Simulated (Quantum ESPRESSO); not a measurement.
TaO₂: projected density-of-states run (part 3 of 3)

Continued. System: TaO₂ (R-3m, 6 atoms in the cell). Method: Kohn-Sham DFT of a periodic cell, LDA, DFT+U, GBRV 1.5 LDA, spin-polarised (Quantum ESPRESSO 7.5); cutoff 612.26 eV, 2×3×3 k-mesh, Gaussian smearing of 0.05 eV, collinear spins. The structure was built on a prototype by a generator; it need not be a known phase.

Geometry of the input (Å; fractional positions):
```
-0.0000  -1.7644  -9.2397
-3.0561  -0.0000  -0.0000
-0.0000  1.7644  -4.6198
Ta 0.0000  0.0000  0.0000
O  0.7480  0.0000  0.7480
O  0.2520  0.0000  0.2520
Ta 0.5000  0.5000  -0.0000
O  0.2480  0.5000  0.7480
O  0.7520  0.5000  0.2520
```

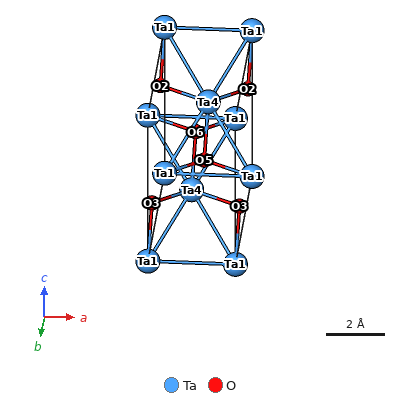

The structure (ball-and-stick view of the reduced cell, seen at an oblique angle; atoms are numbered from 1 in the order of the input).

### The program's output, continued
```
     total energy              =    -413.12626125 Ry
     estimated scf accuracy    <       0.00000078 Ry

     total magnetization       =    -0.11 Bohr mag/cell
     absolute magnetization    =     0.36 Bohr mag/cell

     iteration # 51     ecut=    45.00 Ry     beta= 0.30
     Davidson diagonalization with overlap
     ethr =  6.93E-10,  avg # of iterations =  1.3

     negative rho (up, down):  9.909E-02 9.906E-02

     total energy              =    -413.12626061 Ry
     estimated scf accuracy    <       0.00000077 Ry

     total magnetization       =    -0.11 Bohr mag/cell
     absolute magnetization    =     0.36 Bohr mag/cell

     iteration # 52     ecut=    45.00 Ry     beta= 0.30
     Davidson diagonalization with overlap
     ethr =  6.93E-10,  avg # of iterations =  1.5

     negative rho (up, down):  9.909E-02 9.906E-02

     total energy              =    -413.12626019 Ry
     estimated scf accuracy    <       0.00000071 Ry

     total magnetization       =    -0.11 Bohr mag/cell
     absolute magnetization    =     0.36 Bohr mag/cell

     iteration # 53     ecut=    45.00 Ry     beta= 0.30
     Davidson diagonalization with overlap
     ethr =  6.93E-10,  avg # of iterations =  1.3

     negative rho (up, down):  9.909E-02 9.906E-02

     total energy              =    -413.12625826 Ry
     estimated scf accuracy    <       0.00000052 Ry

     total magnetization       =    -0.11 Bohr mag/cell
     absolute magnetization    =     0.36 Bohr mag/cell

     iteration # 54     ecut=    45.00 Ry     beta= 0.30
     Davidson diagonalization with overlap
     ethr =  6.93E-10,  avg # of iterations =  2.1

     negative rho (up, down):  9.908E-02 9.905E-02

     total energy              =    -413.12625615 Ry
     estimated scf accuracy    <       0.00000033 Ry

     total magnetization       =    -0.11 Bohr mag/cell
     absolute magnetization    =     0.36 Bohr mag/cell

     iteration # 55     ecut=    45.00 Ry     beta= 0.30
     Davidson diagonalization with overlap
     ethr =  6.57E-10,  avg # of iterations =  2.2

     negative rho (up, down):  9.908E-02 9.905E-02

     Magnetic moment per site  (integrated on atomic sphere of radius R)
     atom   1 (R=0.092)  charge=  8.3515  magn= -0.0268
     atom   2 (R=0.092)  charge=  5.7141  magn=  0.0082
     atom   3 (R=0.092)  charge=  5.7141  magn=  0.0082
     atom   4 (R=0.092)  charge=  8.3508  magn= -0.0217
     atom   5 (R=0.092)  charge=  5.7141  magn= -0.0113
     atom   6 (R=0.092)  charge=  5.7141  magn= -0.0113

     End of self-consistent calculation

     =================== HUBBARD OCCUPATIONS ===================
     ------------------------ ATOM    1 ------------------------
     Tr[ns(  1)] (up, down, total) =   1.54317  1.59690  3.14008
     Atomic magnetic moment for atom   1 =  -0.05373
     SPIN  1
     eigenvalues:
       0.270  0.306  0.311  0.311  0.345
     eigenvectors (columns):
      -0.000  0.990  0.000 -0.142 -0.028
       0.680  0.000 -0.733 -0.000  0.000
       0.000 -0.108  0.000 -0.600 -0.793
       0.000  0.096 -0.000  0.788 -0.609
       0.733 -0.000  0.680  0.000  0.000
     occupation matrix ns (before diag.):
       0.306  0.000  0.001  0.000  0.000
       0.000  0.292 -0.000 -0.000 -0.021
       0.001 -0.000  0.332  0.016 -0.000
       0.000 -0.000  0.016  0.324 -0.000
       0.000 -0.021 -0.000 -0.000  0.289
     SPIN  2
     eigenvalues:
       0.235  0.311  0.312  0.354  0.384
     eigenvectors (columns):
       0.945  0.000  0.032  0.000  0.325
      -0.000  0.719 -0.000  0.695 -0.000
       0.228  0.000  0.646 -0.000 -0.729
       0.233 -0.000 -0.763 -0.000 -0.603
      -0.000 -0.695  0.000  0.719 -0.000
     occupation matrix ns (before diag.):
       0.251 -0.000 -0.034 -0.031 -0.000
      -0.000  0.332  0.000  0.000  0.021
      -0.034  0.000  0.346  0.028  0.000
      -0.031  0.000  0.028  0.334  0.000
      -0.000  0.021  0.000  0.000  0.333
     ------------------------ ATOM    4 ------------------------
     Tr[ns(  4)] (up, down, total) =   1.54439  1.59360  3.13799
     Atomic magnetic moment for atom   4 =  -0.04921
     SPIN  1
     eigenvalues:
       0.235  0.311  0.312  0.331  0.356
     eigenvectors (columns):
      -0.929 -0.000 -0.063 -0.366 -0.000
      -0.000 -0.725  0.000 -0.000  0.689
      -0.256 -0.000 -0.603  0.755  0.000
      -0.269  0.000  0.795  0.544  0.000
      -0.000  0.689 -0.000 -0.000  0.725
     occupation matrix ns (before diag.):
       0.248 -0.000 -0.024 -0.023 -0.000
      -0.000  0.332  0.000  0.000  0.022
      -0.024  0.000  0.318  0.003  0.000
      -0.023  0.000  0.003  0.312  0.000
      -0.000  0.022  0.000  0.000  0.335
     SPIN  2
     eigenvalues:
       0.270  0.308  0.312  0.312  0.392
     eigenvectors (columns):
      -0.000 -0.996 -0.011 -0.000 -0.089
       0.679  0.000  0.000 -0.734 -0.000
       0.000 -0.061 -0.642 -0.000  0.764
       0.000 -0.065  0.767  0.000  0.639
       0.734 -0.000 -0.000  0.679 -0.000
     occupation matrix ns (before diag.):
       0.309  0.000 -0.006 -0.005  0.000
       0.000  0.292 -0.000 -0.000 -0.021
      -0.006 -0.000  0.359  0.039 -0.000
      -0.005 -0.000  0.039  0.345 -0.000
       0.000 -0.021 -0.000 -0.000  0.289

     Number of occupied Hubbard levels =    6.2781

 ------ SPIN UP ------------

          k = 0.0000 0.0000-0.0000 (  2567 PWs)   bands (ev):

   -57.9552 -57.9034 -24.9697 -24.4623 -24.3446 -24.2765 -24.1690 -24.1530
    -8.6380  -7.6884  -6.6681  -6.5699   3.5098   3.9583   5.1374   5.1652
     5.8864   6.1130   6.9687   7.5446   8.0243   8.3122   8.3311   8.7160
    11.3346  12.4569  12.5075  14.1462  14.5230  14.8591  15.0216  17.4293
    17.4626  17.8332  18.3279  18.8031  19.0113

          k = 0.0000 1.1847-0.2262 (  2558 PWs)   bands (ev):

   -57.9446 -57.9181 -24.7787 -24.4413 -24.3481 -24.3150 -24.3047 -24.2093
    -7.9823  -7.6901  -7.0751  -6.9103   4.5717   4.7687   5.3916   5.4506
     5.5319   5.7191   6.3305   7.0985   7.6775   7.7942   7.8554   7.9527
    12.1728  12.2778  13.1492  13.8567  14.3731  14.5745  16.4180  16.5185
    17.1868  17.5760  17.9644  19.0445  20.0985

          k =-1.0260 0.0000-0.0000 (  2556 PWs)   bands (ev):

   -57.9270 -57.9008 -24.7291 -24.7197 -24.6420 -24.3990 -24.2594 -24.2395
    -7.6296  -7.1278  -7.1264  -7.0946   5.0638   5.2610   5.2907   5.3853
     5.4054   5.4600   6.4029   6.7106   6.9994   7.0769   7.7336   8.3103
    12.8270  13.2167  13.3442  13.7825  13.8650  14.7666  16.5474  17.4451
    17.7412  18.0061  18.5113  22.3240  22.6949

          k =-1.0260 1.1847-0.2262 (  2571 PWs)   bands (ev):

   -57.9203 -57.9052 -24.8772 -24.7870 -24.4515 -24.3519 -24.2711 -24.2496
    -7.6334  -7.4476  -6.9514  -6.9246   4.1804   4.3465   5.3203   5.5141
     5.8500   6.3418   6.5764   6.9721   7.1335   7.4643   7.6949   8.1363
    11.6646  12.5021  13.9942  14.2760  14.3843  14.8621  16.4607  17.4303
    18.0379  18.0394  19.2418  20.3298  21.5198

          k =-1.0260-1.1847 0.2262 (  2571 PWs)   bands (ev):

   -57.9203 -57.9052 -24.8772 -24.7870 -24.4515 -24.3519 -24.2711 -24.2496
    -7.6334  -7.4476  -6.9514  -6.9246   4.1804   4.3465   5.3203   5.5141
     5.8500   6.3418   6.5764   6.9721   7.1335   7.4643   7.6949   8.1363
    11.6646  12.5021  13.9942  14.2760  14.3843  14.8621  16.4607  17.4303
    18.0379  18.0394  19.2418  20.3298  21.5198

          k = 0.0000 0.8885 0.3394 (  2570 PWs)   bands (ev):

   -57.9366 -57.9273 -24.5848 -24.5845 -24.3674 -24.3507 -24.2792 -24.2351
    -7.7829  -7.7703  -7.0652  -7.0524   5.0448   5.0803   5.1272   5.1650
     5.6650   5.6678   6.0956   6.1281   7.6888   7.7090   8.4966   8.5006
    12.1831  12.1978  13.6095  13.8244  14.1235  14.2769  16.9151  16.9229
    17.3537  17.3548  17.6963  17.7102  21.6722

          k = 0.0000 2.0733 0.1131 (  2577 PWs)   bands (ev):

   -57.9518 -57.9074 -24.9188 -24.4553 -24.3336 -24.2879 -24.2083 -24.1802
    -8.3861  -7.7230  -6.8131  -6.6800   3.8757   4.5411   5.2128   5.2960
     5.5019   5.8037   7.1302   7.6226   7.7121   7.9036   8.0888   8.0914
    11.6891  12.4812  12.7055  13.8934  14.6263  14.8390  15.6557  17.1015
    17.1390  17.5098  18.2212  19.2647  19.6306

          k =-1.0260 0.8885 0.3394 (  2574 PWs)   bands (ev):

   -57.9167 -57.9079 -24.8735 -24.8445 -24.3656 -24.3550 -24.2845 -24.2623
    -7.6568  -7.6396  -6.8403  -6.8218   4.4269   4.4992   5.2725   5.2972
     5.8653   5.8773   6.7046   6.7144   7.4011   7.4062   7.8039   7.8254
    12.1679  12.3419  14.1908  14.1953  14.8292  15.0315  16.8480  16.8553
    17.9432  17.9473  19.7008  19.7133  22.5259

          k =-1.0260 2.0733 0.1131 (  2573 PWs)   bands (ev):

   -57.9251 -57.9019 -24.8274 -24.6976 -24.5839 -24.3795 -24.2604 -24.2413
    -7.4927  -7.3044  -7.1981  -6.9717   4.5914   4.7223   5.2772   5.3814
     5.7235   5.9087   6.4050   6.6508   7.2257   7.2952   8.0099   8.3620
    12.1272  12.7074  13.5695  13.6795  14.4282  14.5833  17.1413  17.3064
    17.8552  17.9401  18.5723  21.6528  21.8868

          k =-1.0260-0.2962 0.5656 (  2573 PWs)   bands (ev):

   -57.9251 -57.9019 -24.8274 -24.6976 -24.5839 -24.3795 -24.2604 -24.2413
    -7.4927  -7.3044  -7.1981  -6.9717   4.5914   4.7223   5.2772   5.3814
     5.7235   5.9087   6.4050   6.6508   7.2257   7.2952   8.0099   8.3620
    12.1272  12.7074  13.5695  13.6795  14.4282  14.5833  17.1413  17.3064
    17.8552  17.9401  18.5723  21.6528  21.8868

 ------ SPIN DOWN ----------

          k = 0.0000 0.0000-0.0000 (  2567 PWs)   bands (ev):

   -57.9741 -57.9234 -24.9973 -24.4828 -24.3641 -24.3006 -24.1918 -24.1842
    -8.6434  -7.6936  -6.6714  -6.5738   3.4629   3.9451   5.1229   5.1552
     5.8783   6.1084   6.9600   7.5414   8.0172   8.3061   8.3286   8.7124
    11.2379  12.3561  12.4432  14.1225  14.5060  14.8203  15.0053  17.4085
    17.4482  17.8090  18.3124  18.7803  18.9866

          k = 0.0000 1.1847-0.2262 (  2558 PWs)   bands (ev):

   -57.9632 -57.9382 -24.8056 -24.4555 -24.3887 -24.3368 -24.3229 -24.2334
    -7.9874  -7.6952  -7.0786  -6.9152   4.5243   4.7519   5.3740   5.4449
     5.5222   5.7110   6.3237   7.0870   7.6729   7.7916   7.8519   7.9437
    12.0605  12.1367  13.1364  13.8373  14.3581  14.5481  16.3995  16.4982
    17.1688  17.5614  17.9487  19.0282  20.0831

          k =-1.0260 0.0000-0.0000 (  2556 PWs)   bands (ev):

   -57.9456 -57.9207 -24.7476 -24.7453 -24.6666 -24.4125 -24.3014 -24.2623
    -7.6339  -7.1307  -7.1296  -7.1005   5.0249   5.2415   5.2813   5.3739
     5.3937   5.4531   6.3882   6.7049   6.9902   7.0686   7.7259   8.3062
    12.8161  13.1577  13.2809  13.7694  13.7909  14.6696  16.5334  17.4267
    17.7145  17.9873  18.4877  22.3168  22.6800

          k =-1.0260 1.1847-0.2262 (  2571 PWs)   bands (ev):

   -57.9386 -57.9255 -24.8988 -24.8094 -24.4748 -24.3677 -24.3090 -24.2753
    -7.6374  -7.4522  -6.9523  -6.9315   4.1632   4.3332   5.3094   5.4840
     5.8368   6.3289   6.5682   6.9640   7.1214   7.4510   7.6882   8.1331
    11.6415  12.4827  13.8902  14.2204  14.2956  14.8363  16.4450  17.4045
    18.0139  18.0214  19.2230  20.3106  21.5104

          k =-1.0260-1.1847 0.2262 (  2571 PWs)   bands (ev):

   -57.9386 -57.9255 -24.8988 -24.8094 -24.4748 -24.3677 -24.3090 -24.2753
    -7.6374  -7.4522  -6.9523  -6.9315   4.1632   4.3332   5.3094   5.4840
     5.8368   6.3289   6.5682   6.9640   7.1214   7.4510   7.6882   8.1331
    11.6415  12.4827  13.8902  14.2204  14.2956  14.8363  16.4450  17.4045
    18.0139  18.0214  19.2230  20.3106  21.5104

          k = 0.0000 0.8885 0.3394 (  2570 PWs)   bands (ev):

   -57.9536 -57.9490 -24.6139 -24.6055 -24.4018 -24.3698 -24.2928 -24.2638
    -7.7845  -7.7785  -7.0662  -7.0602   5.0112   5.0382   5.1185   5.1555
     5.6529   5.6623   6.0897   6.1175   7.6803   7.7099   8.4937   8.4961
    12.0507  12.0741  13.5996  13.8070  14.0975  14.2593  16.8977  16.8982
    17.3384  17.3400  17.6876  17.6885  21.6540

          k = 0.0000 2.0733 0.1131 (  2577 PWs)   bands (ev):

   -57.9707 -57.9274 -24.9462 -24.4751 -24.3529 -24.3128 -24.2397 -24.2032
    -8.3915  -7.7281  -6.8162  -6.6847   3.8279   4.5243   5.2014   5.2860
     5.4961   5.7957   7.1236   7.6191   7.7079   7.8951   8.0785   8.0887
    11.5891  12.3312  12.6921  13.8730  14.5923  14.8232  15.6375  17.0777
    17.1230  17.4954  18.2056  19.2423  19.6072

          k =-1.0260 0.8885 0.3394 (  2574 PWs)   bands (ev):

   -57.9342 -57.9290 -24.8920 -24.8702 -24.3835 -24.3736 -24.3261 -24.2868
    -7.6563  -7.6488  -6.8394  -6.8304   4.4083   4.4824   5.2642   5.2796
     5.8492   5.8655   6.6919   6.6987   7.3887   7.3905   7.8029   7.8204
    12.1483  12.3208  14.0846  14.0875  14.7964  15.0020  16.8330  16.8362
    17.9175  17.9245  19.6810  19.6968  22.5138

          k =-1.0260 2.0733 0.1131 (  2573 PWs)   bands (ev):

   -57.9437 -57.9219 -24.8497 -24.7187 -24.6088 -24.3941 -24.3002 -24.2654
    -7.4968  -7.3089  -7.2018  -6.9759   4.5754   4.7054   5.2643   5.3469
     5.7144   5.8992   6.3991   6.6399   7.2171   7.2832   8.0035   8.3581
    12.1022  12.6887  13.5302  13.5773  14.4019  14.4771  17.1241  17.2911
    17.8260  17.9218  18.5502  21.6413  21.8770

          k =-1.0260-0.2962 0.5656 (  2573 PWs)   bands (ev):

   -57.9437 -57.9219 -24.8497 -24.7187 -24.6088 -24.3941 -24.3002 -24.2654
    -7.4968  -7.3089  -7.2018  -6.9759   4.5754   4.7054   5.2643   5.3469
     5.7144   5.8992   6.3991   6.6399   7.2171   7.2832   8.0035   8.3581
    12.1022  12.6887  13.5302  13.5773  14.4019  14.4771  17.1241  17.2911
    17.8260  17.9218  18.5502  21.6413  21.8770

     the Fermi energy is    12.2389 ev

!    total energy              =    -413.12625869 Ry
     estimated scf accuracy    <       0.00000021 Ry
     smearing contrib. (-TS)   =      -0.00016558 Ry
     internal energy E=F+TS    =    -413.12609310 Ry

     The total energy is F=E-TS. E is the sum of the following terms:
     one-electron contribution =    -123.34124385 Ry
     hartree contribution      =      85.50668853 Ry
     xc contribution           =    -112.63085061 Ry
     ewald contribution        =    -262.97490716 Ry
     Hubbard energy            =       0.31421998 Ry

     total magnetization       =    -0.11 Bohr mag/cell
     absolute magnetization    =     0.36 Bohr mag/cell

     convergence has been achieved in  55 iterations

     negative rho (up, down):  9.908E-02 9.905E-02

     Forces acting on atoms (cartesian axes, Ry/au):

     atom    1 type  1   force =    -0.00000004   -0.00000324   -0.00000320
     atom    2 type  2   force =     0.00000011   -0.01168903    0.04259473
     atom    3 type  2   force =     0.00000001    0.01168968   -0.04258942
     atom    4 type  3   force =    -0.00000013    0.00000233   -0.00000112
     atom    5 type  4   force =     0.00000008   -0.01235952    0.04212899
     atom    6 type  4   force =    -0.00000002    0.01235978   -0.04212998

     Total force =     0.088072     Total SCF correction =     0.000485

=------------------------------------------------------------------------------=
   JOB DONE.
=------------------------------------------------------------------------------=
```

### File occup.txt
```
 1.0000  0.0000  0.0000  0.0000  0.0000
 0.0000  0.0000  0.0000  0.0000  0.0000
 0.0000  0.0000  0.0000  0.0000  0.0000
 0.0000  0.0000  0.0000  0.0000  0.0000
 0.0000  0.0000  0.0000  0.0000  0.0000
 0.0000  0.0000  0.0000  0.0000  0.0000
 0.0000  0.0000  0.0000  0.0000  0.0000
 0.0000  0.0000  0.0000  0.0000  0.0000
 0.0000  0.0000  0.0000  0.0000  0.0000
 0.0000  0.0000  0.0000  0.0000  0.0000
 0.0000  0.0000  0.0000  0.0000  0.0000
 0.0000  0.0000  0.0000  0.0000  0.0000
 0.0000  0.0000  0.0000  0.0000  0.0000
 0.0000  0.0000  0.0000  0.0000  0.0000
 0.0000  0.0000  0.0000  0.0000  0.0000
 0.0000  0.0000  0.0000  0.0000  0.0000
 0.0000  0.0000  0.0000  0.0000  0.0000
 0.0000  0.0000  0.0000  0.0000  0.0000
 0.0000  0.0000  0.0000  0.0000  0.0000
 0.0000  0.0000  0.0000  0.0000  0.0000
 0.0000  0.0000  0.0000  0.0000  0.0000
 0.0000  0.0000  0.0000  0.0000  0.0000
 0.0000  0.0000  0.0000  0.0000  0.0000
 0.0000  0.0000  0.0000  0.0000  0.0000
 0.0000  0.0000  0.0000  0.0000  0.0000
 0.0000  0.0000  0.0000  0.0000  0.0000
 0.0000  0.0000  0.0000  0.0000  0.0000
 0.0000  0.0000  0.0000  0.0000  0.0000
 0.0000  0.0000  0.0000  0.0000  0.0000
 0.0000  0.0000  0.0000  0.0000  0.0000
 0.0000  0.0000  0.0000  0.0000  0.0000
 0.0000  0.0000  0.0000  0.0000  0.0000
 0.0000  0.0000  0.0000  0.0000  0.0000
 0.0000  0.0000  0.0000  0.0000  0.0000
 0.0000  0.0000  0.0000  0.0000  0.0000
 1.0000  0.0000  0.0000  0.0000  0.0000
 0.0000  0.0000  0.0000  0.0000  0.0000
 0.0000  0.0000  0.0000  0.0000  0.0000
 0.0000  0.0000  0.0000  0.0000  0.0000
 0.0000  0.0000  0.0000  0.0000  0.0000
 0.0000  0.0000  0.0000  0.0000  0.0000
 0.0000  0.0000  0.0000  0.0000  0.0000
 0.0000  0.0000  0.0000  0.0000  0.0000
 0.0000  0.0000  0.0000  0.0000  0.0000
 0.0000  0.0000  0.0000  0.0000  0.0000
 0.0000  0.0000  0.0000  0.0000  0.0000
 0.0000  0.0000  0.0000  0.0000  0.0000
 0.0000  0.0000  0.0000  0.0000  0.0000
 0.0000  0.0000  0.0000  0.0000  0.0000
 0.0000  0.0000  0.0000  0.0000  0.0000
 0.0000  0.0000  0.0000  0.0000  0.0000
 0.0000  0.0000  0.0000  0.0000  0.0000
 0.0000  0.0000  0.0000  0.0000  0.0000
 0.0000  0.0000  0.0000  0.0000  0.0000
 0.0000  0.0000  0.0000  0.0000  0.0000
 0.0000  0.0000  0.0000  0.0000  0.0000
 0.0000  0.0000  0.0000  0.0000  0.0000
 0.0000  0.0000  0.0000  0.0000  0.0000
 0.0000  0.0000  0.0000  0.0000  0.0000
 0.0000  0.0000  0.0000  0.0000  0.0000
```

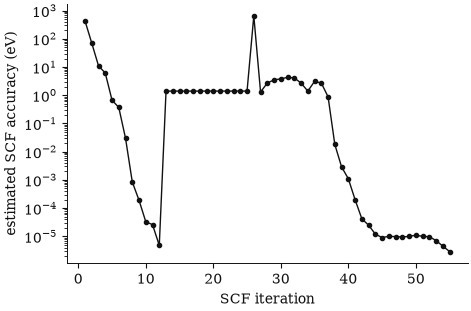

Convergence of the self-consistent field: estimated SCF accuracy against the iteration. The field takes 55 iterations in all.

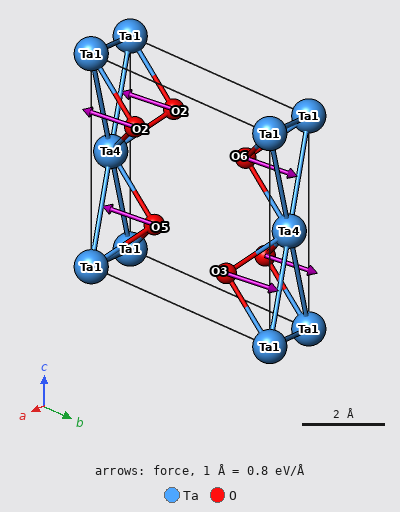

Forces on the atoms as pink arrows (ball-and-stick view of the reduced cell, seen slightly off an axis; atoms are numbered from 1 in the order of the input). The largest act on O2, O3 (1.14 eV/Å); O5, O6 (1.13 eV/Å). 

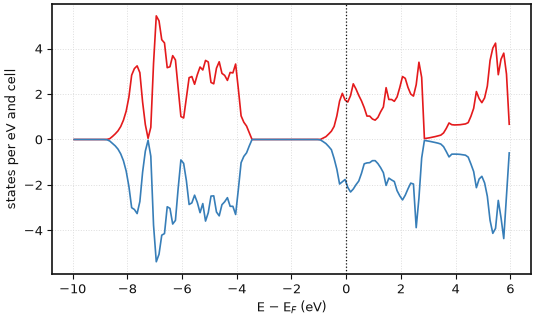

Density of states from the levels on the mesh of the run, whose fine structure reflects that mesh, with energies from the Fermi level of the run (spin down drawn downwards). At the top of the window the curve may fall because the computed bands end.

### Summary

| quantity | value |
| --- | --- |
| outcome | converged |
| space group (tolerance 0.01 Å) | R-3m (166) |
| electrons treated | 50 |
| free energy | −5620.8691 eV |
| Fermi energy | 12.239 eV |
| gap on the k-point mesh | none (metallic) |
| net moment of the cell | −0.11 μB |
| integrated absolute moment | 0.36 μB |
| largest force (length of the vector) | 1.136 eV/Å |
| hardware | 1 thread of Arm Neoverse V1, 24 GiB of memory available, shared host |
| wall time | 10 min |
| peak memory | 0.45 GiB |

Notes on the run: negative rho. Points of doubt noted for this run: coarse mesh. Spin–orbit coupling is left out, which matters for Ta. The k-point mesh is coarse for a cell of this size, so the results may not be converged.
